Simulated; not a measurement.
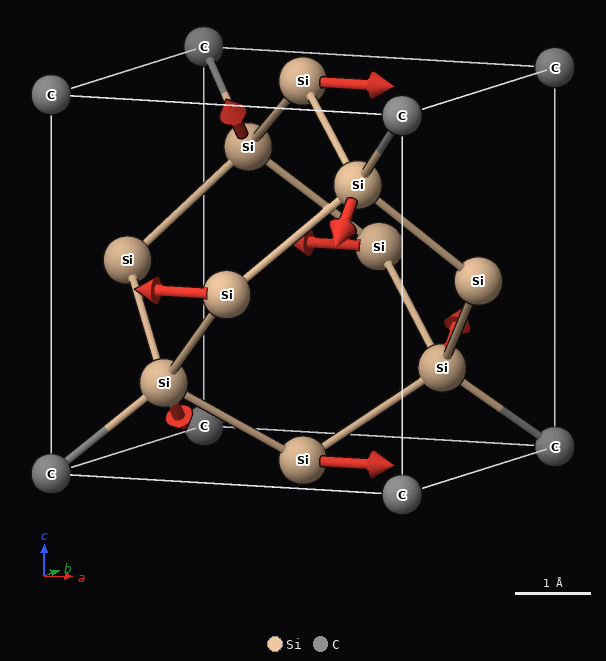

The lowest optical mode of a crystal of Si$_{7}$C (a generated structure), space group P-43m (No. 215), at the zone centre. The red arrows give the relative displacements of the atoms. A ball-and-stick model of the cell of the calculation, seen slightly off an axis.

The calculation used DFT PBEsol, scalar-relativistic, plane waves, PAW. (plane-wave cutoff 420 eV; k-point mesh 8 × 8 × 8; occupations fermi dirac; smearing width 0.15 eV; no spin polarisation)

The frequencies depend somewhat on the k-mesh and the smearing.

Is this crystal at a minimum with respect to the drawn distortion?

Yes: this softest mode has a real frequency, and so have all others here. That speaks for this wave vector alone: the rest of the zone isn't judged here. This is the T₁ mode (triply degenerate; one member of the set is drawn) at 153 cm⁻¹, the lowest optical level, silent by symmetry (neither infrared- nor Raman-active). The C atoms stay at rest; atoms of one kind move against one another, with no net shift of any sublattice; it mainly bends the Si–Si, C–Si bonds.

Timing: the PBEsol phonon run behind this took 1.7 min of wall time on 4 threads of Intel Xeon Platinum 8259CL (Skylake/Cascade Lake), with a peak memory of 3.2 GiB. The host was shared, so the time is rough. The program was a development build.
